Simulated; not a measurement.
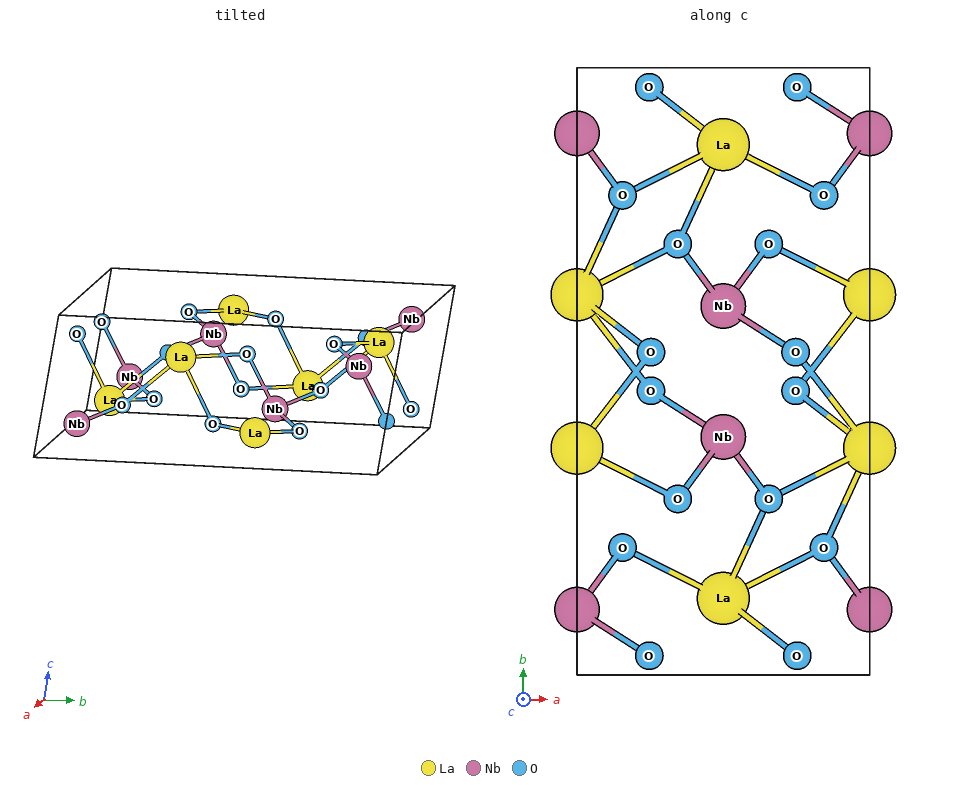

We look at a ball-and-stick model of the crystal slightly off an axis and along the c axis. The parallelepiped is the conventional unit cell. Cell: a = 7.17 Å, b = 11.16 Å, c = 5.17 Å, α = 90.00°, β = 131.38°, γ = 90.00°.

Provenance: a generated cell, made by putting these elements into a known structure type (the compound may or may not exist in this form); not relaxed. A calculation with the program used it as input.

State composition, symmetry and coordination.

The formula is LaNbO₄. It is base-centred monoclinic, space group C2/c (No. 15). The cell has 24 atoms, namely 4 La, 4 Nb, 16 O. Within bonding distance, the neighbour counts come to La 8, Nb 4 and O 3. Some metal-metal contacts may not be counted.

Level of theory and settings: DFT, PAW plane waves, PBEsol, a 420 eV plane-wave basis, k-points about 0.27 Å⁻¹ apart, Fermi-Dirac smearing of 0.021 eV, no spin polarisation.

What is the electronic character?

An insulator at this level, with a gap of 3.39 eV on the k-mesh.

List the Bader charges.

La +2.13 e; Nb +2.63 e; O -1.23 to -1.15 e.

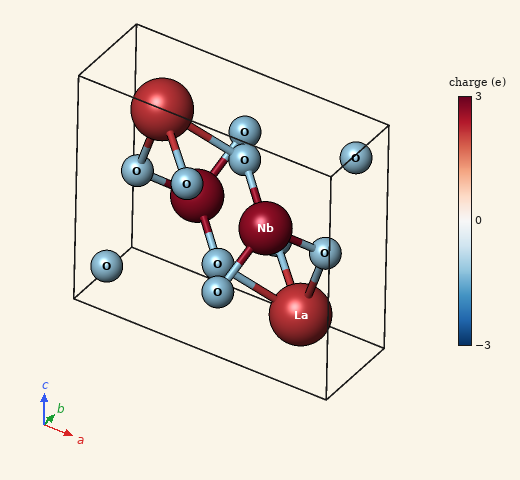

The atoms coloured by those charges. The run's cell of 12 atoms is drawn, so axes and origin can differ from the first picture.

Is this an equilibrium geometry for the method given?

No. The largest force is 1.89 eV/Å, on O. The pressure is 4.5 GPa, so the cell would expand.

The run behind this (12 atoms in its input) took 2.1 min on one thread (processor not recorded). The program was a development build.
